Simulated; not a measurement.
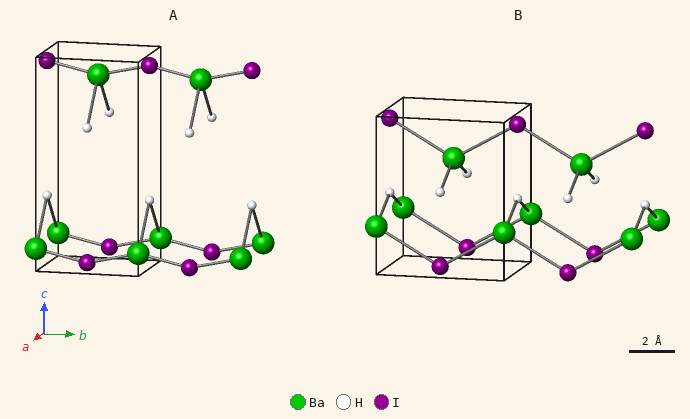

Two geometries of a crystal of BaHI (built on the CrClO-59 type type), drawn at one scale. One is the start of a relaxation, the other its converged end. A ball-and-stick model of the cell of the calculation, repeated 1 × 2 × 1 with one cell outlined, seen slightly off an axis.

All numbers below come from DFT, PBEsol, plane waves, PAW. Settings: plane-wave cutoff 420 eV; k-point mesh 6 × 4 × 2; occupations fermi dirac; smearing width 0.03 eV; no spin polarisation; cell and atoms relaxed; force threshold 0.01 eV/Å; at most 120 steps.

### Which one is relaxed?

Structure B is the relaxed one. The largest moves relative to the cell, 1.42 Å, are those of Ba atoms. By element the largest moves are Ba 1.42 Å, H 1.01 Å, I 0.14 Å. Cell: a 3.890 → 4.692 Å (+20.6 %), b 4.715 → 5.880 Å (+24.7 %), c 9.698 → 7.165 Å (−26.1 %). Volume +11.1 %. Some distances before and after: Ba–I 2.478 → 3.569 Å, Ba–I 2.415 → 3.381 Å, I–I 3.220 → 3.897 Å, Ba–H 2.834 → 2.597 Å. Bond angles that change, for instance: H–Ba–H 86.7° → 129.3°, Ba–H–Ba 86.7° → 129.3°, Ba–I–Ba 155.0° → 120.8°. The space group stays Pmmn (No. 59). The energy falls by 4604 meV per atom in 22 accepted moves (25 points after the start). The largest force component goes from 18 to 0.0023 eV/Å. The pressure goes from 59.81 to 0.00 GPa. The line search rejected the trial step at point 18 of the run, counted from 0. The SCF was repeated twice at an unchanged geometry on a basis and grid sized afresh for the cell, which shifted the energy by 14.0 meV per atom at most.

Limits of the set-up: without a dispersion correction the spacing of layers or molecules that only dispersion holds together is unreliable.

Time and hardware: the PBEsol relaxation behind this (6 atoms in its input) took 2.5 min of wall time on 2 threads of AMD EPYC 7R43 (Zen 3), with a peak memory of 0.55 GiB. The command was `dft run input.yaml --threads 2 --pin off --max-ram 2211MiB --backend cpu --events-out ev --progress --plain --runs-dir out`. The host was shared, so the time is rough. The program was a development build.
